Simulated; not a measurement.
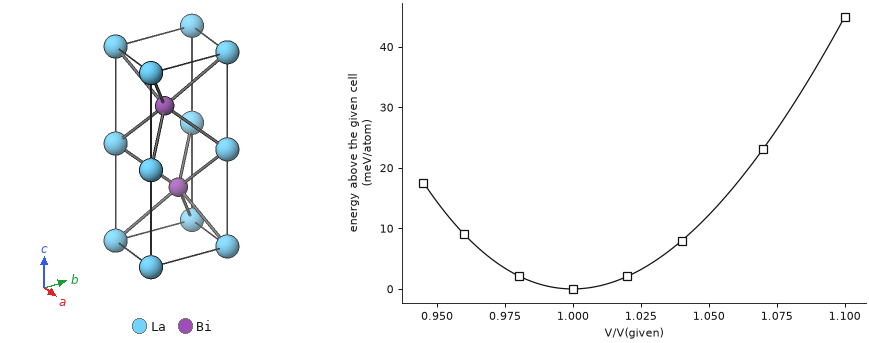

The figure shows the energy above the given cell against V/V(given) for LaBi, space group P6_3/mmc (No. 194) (cell built by us, not taken from a database). The conventional cell is drawn beside the plot.

Starting cell:
```
La Bi
1.0
     4.65438    0.00000    0.00000
    -2.32719    4.03081    0.00000
     0.00000    0.00000    8.15764
La Bi
2 2
Direct
  0.00000 0.00000 0.00000
  0.00000 0.00000 0.50000
  0.33333 0.66667 0.25000
  0.66667 0.33333 0.75000
```

Method: plane-wave density functional theory, PAW datasets, Gaussian smearing 0.05 eV: equation of state, the given cell scaled in volume with shape and atoms relaxed at each volume (as far as symmetry leaves them free); third-order Birch-Murnaghan fit. Level: PBE, no spin polarisation.

PAW set soft_2; wave cutoff 420 eV; k mesh 8×8×4; symmetry use detected.

V(given) is 38.26 Å³/atom.

This calculation gives: equilibrium volume 38.26 Å³/atom and bulk modulus 44.3 GPa.

Now La is replaced by Te on all its sites, which gives BiTe in the same structure. The second calculation uses k mesh 8×8×6. How do these quantities change?

The equilibrium volume falls from 38.26 to 33.19 Å³/atom (−13 %) and the bulk modulus hardly changes (44.3 and 43.6 GPa).

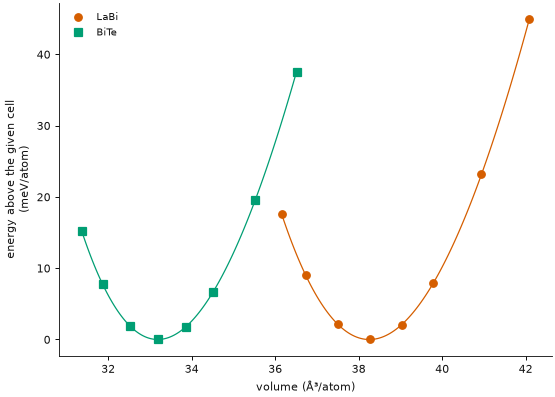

The two results together.

V0 and the bulk modulus come from third-order Birch–Murnaghan fits.

Wall time of the runs with 4 atoms in the input, where recorded: PBE fixed-volume relaxation (14 runs), 11 to 23 s each; PBE single point (2 runs), 33 to 39 s each. They ran on 2 threads of Arm Neoverse V1 or Arm Neoverse V2. The times give a sense of scale, and aren't a controlled comparison. The hosts were shared with other jobs. The program was a development build.
